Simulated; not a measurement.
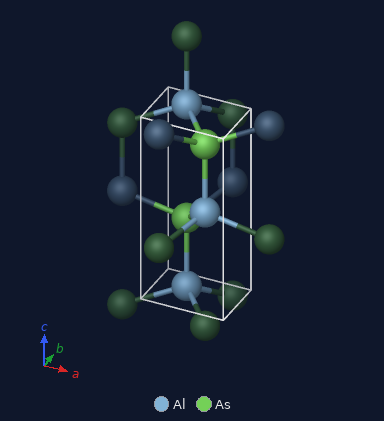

An orthographic ball-and-stick view of the structure, slightly off an axis. Atoms at the boundary of the conventional unit cell (the box) are drawn once for each face, edge or corner they touch. The bonded neighbours beyond the faces are included, in fainter colours.

AlAs, wurtzite, space group P6_3mc (No. 186), a = 4.007 Å, b = 4.007 Å, c = 6.584 Å, α = 90.00°, β = 90.00°, γ = 120.00°. It goes back to a structure type filled with these elements by a generator (whether the compound takes this form wasn't checked). Earlier steps of the study may have refined or changed the cell and positions. It was run through an electronic-structure code as a DFT input.

This one geometry was computed with an electronic-structure code (DFT, plane waves, PAW) at six levels of theory: PBE0, HSE06, r2SCAN, PBE, PBE with spin-orbit coupling and LDA. It was relaxed beforehand with r2SCAN.

> Which level gives the highest pressure at this volume, and what does that say about its equilibrium volume?

Highest: PBE (1.9 GPa) and PBE with spin-orbit coupling (1.9 GPa), which points to the largest equilibrium volume. Lowest, with the smallest volume: LDA (-1.9 GPa). Levels within 0.5 GPa of each other can't be told apart.

> How does the band gap change with the level of theory?

LDA: a gap of 1.61 eV, indirect; PBE with spin-orbit coupling: a gap of 1.62 eV, indirect; PBE: a gap of 1.72 eV, indirect; r2SCAN: a gap of 2.13 eV, indirect; HSE06: a gap of 2.41 eV, indirect; PBE0: a gap of 3.05 eV, indirect.

> Collect the results in a table.

| level | cutoff (eV) | k-mesh of the run's cell | gap (eV) | pressure (GPa) |
| --- | --- | --- | --- | --- |
| PBE0 | 420 | 6×6×4 | 3.05 | 0.1 |
| HSE06 | 420 | 6×6×4 | 2.41 | 0.2 |
| r2SCAN | 500 | 12×12×4 | 2.13 | 0.0 |
| PBE | 420 | 12×12×4 | 1.72 | 1.9 |
| PBE with spin-orbit coupling | 420 | 12×12×4 | 1.62 | 1.9 |
| LDA | 420 | 12×12×4 | 1.61 | -1.9 |

Gaps are taken on the k-mesh, the band path or extra points of each run.

Time and hardware: 6 timed runs behind this (inputs of 4 atoms) needed 6.9 s to 3.7 min of wall time each (median 23 s), on 2 threads (processor not recorded). For example: LDA single point, 6.9 s; PBE band structure, 9 s; r2SCAN single point, 15 s; PBE0 single point, 3.4 min; HSE06 single point, 3.7 min. Each time covers all that its run computed. The program was a development build.
